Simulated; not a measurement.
Consider LaOF.

```xyz
6
Lattice="3.9532 0.0000 0.0000 0.0000 3.9532 0.0000 0.0000 0.0000 5.9718" Properties=species:S:1:pos:R:3 pbc="T T T"
O     1.9766    1.9766    0.0000
O     0.0000    0.0000    0.0000
La    1.9766    0.0000    4.7271
La    0.0000    1.9766    1.2447
F     1.9766    0.0000    2.3074
F     0.0000    1.9766    3.6644
```

Space group P4/nmm; started from the PbFCl prototype, which need not be the ambient phase.

These are results of DFT, PBEsol, plane waves, PAW, not measurements.

Question: Predict the valence pseudo-density and electron localisation function between the atoms.

Answer: La–O (2.34 Å): ρ is about 0.54 e/Å³ halfway; the ELF peaks at about 0.80 in the valence shell of O, 0.6 Å from its nucleus, and drops to about 0.25 between the two atoms; an ionic contact with no shared pair.
La–F (2.42 Å): ρ at the midpoint is about 0.41 e/Å³, with its minimum of 0.36 e/Å³ about 1.3 Å from La; the ELF is about 0.20 at the midpoint: a closed-shell, largely ionic contact.

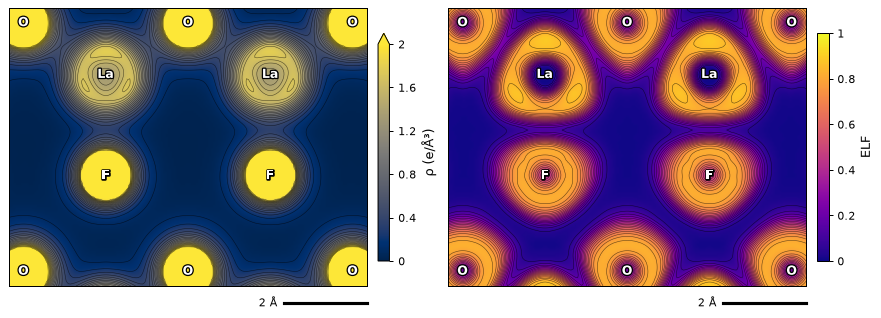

Computed valence pseudo-density and electron localisation function on the (100) plane of the conventional cell, in this order. 

The PBEsol relaxation behind this (6 atoms in its input) took 39 s of wall time on 2 threads of Arm Neoverse V2, with a peak memory of 0.44 GiB. Command: `dft run input.yaml --threads 2 --pin off --max-ram 2211MiB --backend cpu --events-out ev --progress --plain --runs-dir out`. The host was shared, and the program was a development build.
